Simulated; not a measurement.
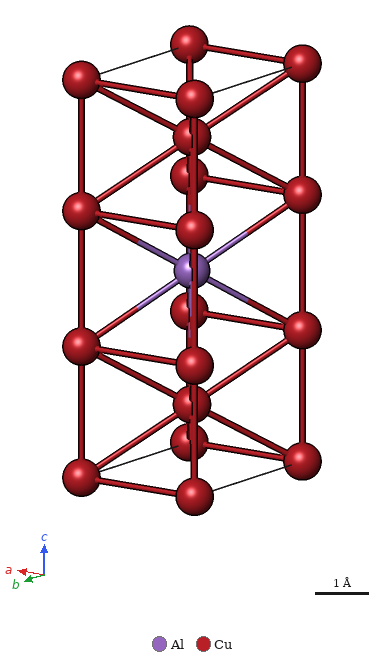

Normal modes of solid AlCu₅ (a generated structure), space group Pmmm (No. 47), at the zone centre. A ball-and-stick model of the cell of the calculation, seen from a free direction.

Computed with DFT PBE, scalar-relativistic, plane waves, PAW. Set-up: plane-wave cutoff 420 eV; k-point mesh 16 × 12 × 6; occupations fermi dirac; smearing width 0.15 eV; no spin polarisation.

The frequencies depend somewhat on the k-mesh and the smearing.

Which optical modes does it have, at what frequencies, and is it stable there?

The calculation's cell holds 6 atoms, so there are 15 optical modes, in 14 levels when close ones are counted together. No level is unstable.

| level | symmetry | frequency (cm⁻¹) | activity |
| --- | --- | --- | --- |
| 1 | B₂g | 85 | Raman-active |
| 2 | B₃u | 91 | infrared-active |
| 3 | B₃g | 111 | Raman-active |
| 4 | B₂u | 131 | infrared-active |
| 5 | B₂g | 149 | Raman-active |
| 6 | B₃u | 163 | infrared-active |
| 7 | two close modes | 168 | not assigned |
| 8 | B₁u | 188 | infrared-active |
| 9 | B₃g | 195 | Raman-active |
| 10 | A_g | 198 | Raman-active |
| 11 | B₂u | 217 | infrared-active |
| 12 | B₃u | 218 | infrared-active |
| 13 | B₂u | 275 | infrared-active |
| 14 | B₁u | 279 | infrared-active |

In this calculation the crystal has no gap, so free carriers would screen its infrared response.

The modes drawn as arrows, 6 of the levels:

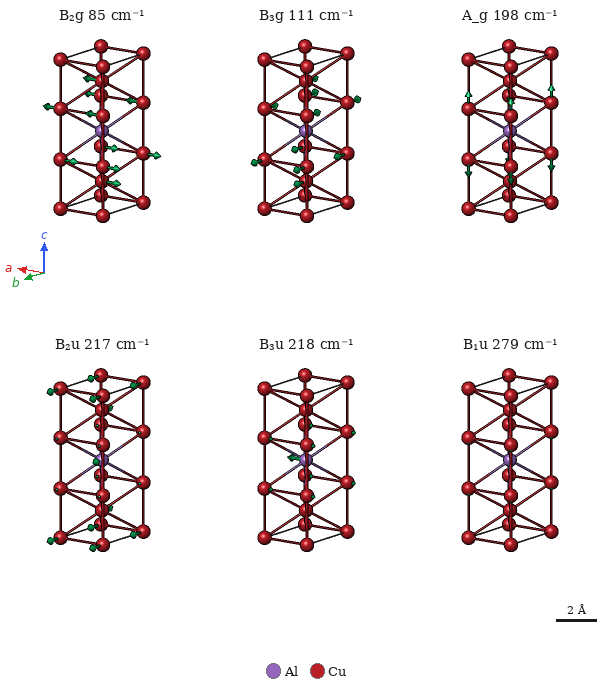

Time and hardware: the PBE phonon run behind this took 10 min on 4 threads of Intel Xeon Platinum 8259CL (Skylake/Cascade Lake), with a peak memory of 3.4 GiB. Launch command: `dft run input.yaml --threads 4 --pin off --max-ram 8192MiB --backend cpu --events-out ev --progress --plain --runs-dir out`. The host was shared, so the time is rough. The program was a development build.
